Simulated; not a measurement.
Input

```
crystal:
  lattice:
    - [4.7752932157, 0.0, 0.0]
    - [-2.3876466078, 4.1355252353, 0.0]
    - [0.0, 0.0, 24.6]
  atoms:
    - { symbol: Ca, position: [0.3333333333, 0.6666666667, 0.3333460803] }
    - { symbol: Se, position: [0.6666666667, 0.3333333333, 0.3333205864] }
  periodic: [true, true, false]
kpoints:
  mp_grid: { grid: [6, 6, 1] }
hamiltonian:
  xc: pbesol
scf:
  occupations: { method: fermi_dirac, width: 0.02 }
relax:
  f_tol: 0.005
  cell: {}
output:
  write_density: true
  write_potential: true
  elf: true
  volumetric_format: npy
```

The fields are those of the relaxed geometry.

Started from the honeycomb monolayer prototype, which need not be the ambient phase.

All numbers below come from DFT, PBEsol, plane waves, PAW.

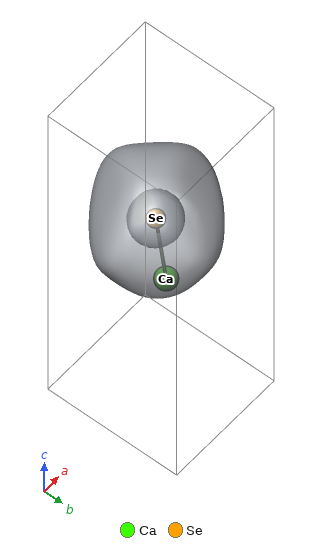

CaSe (slab). Isosurface of the ELF at 0.7 (grey), seen at an oblique angle. Only the valence region is drawn (cores and ρ < 0.01 e/Å³ removed). Sticks mark near contacts.

Q: Where are the electrons localised?

A: The ELF exceeds this value in one region wrapped around Se (its valence shell), counted in one cell of 2 atoms. Counts are for one cell; the picture repeats the cell along the surface. Profiles from the grid: Ca–Se (2.73 Å): the ELF is about 0.40 at the midpoint: an ionic contact with no shared pair.

Q: Does the calculation make it a metal, or give it a gap?

A: It is gapped, with a Kohn–Sham gap of 3.1 eV at the computed k-points, an upper bound to the gap of this method.

The PBEsol relaxation behind this (2 atoms in its input) needed 12 s (wall time) on one NVIDIA H100 GPU, with 2 threads of AMD EPYC 7R13 (Zen 3). The host was shared, so the time is rough. The program was a development build.
